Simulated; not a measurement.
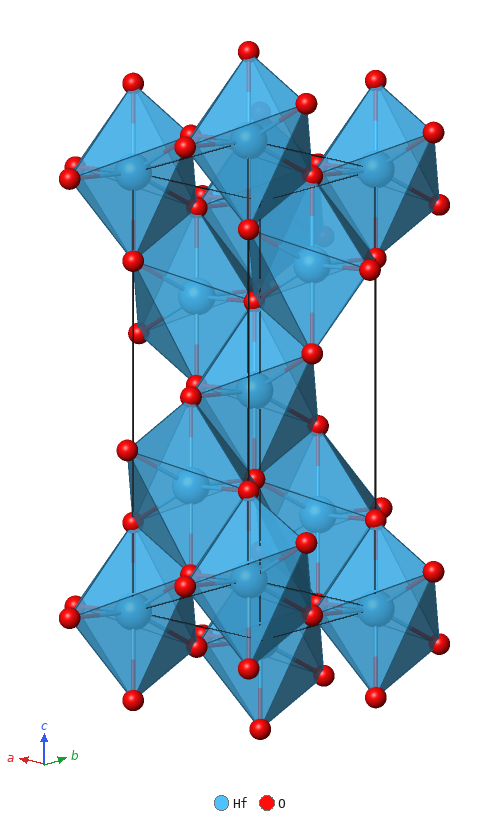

Figure: polyhedral view from a general direction. One conventional unit cell is framed, with atoms on its boundary repeated. Some atoms of the next cells are drawn as well.

HfO2, space group I4_1/amd (No. 141), a = 3.99 Å, b = 3.99 Å, c = 10.55 Å, α = 90.00°, β = 90.00°, γ = 90.00°.

Electronic-structure method: DFT, r2SCAN, plane waves, PAW. Parameters: a basis cut at 500 eV, k-points about 0.28 Å⁻¹ apart, no spin polarisation.

### How large a gap does the method give, if there is one?

An insulator at this level, with a gap of 5.02 eV, indirect; the smallest direct gap is 5.28 eV.

### How large is ε∞?

ε∞ averages 3.9.

The model was built from a structure type filled with these elements by a generator (whether the compound takes this form wasn't checked). Earlier steps of the study may have refined or changed the cell and positions. A calculation with the program used it as input.

Cost: the run behind this (6 atoms in its input) needed 98 s of wall time on one NVIDIA H100 GPU, with 2 threads of AMD EPYC 7R13 (Zen 3). The host was shared with other jobs. The program was a development build.
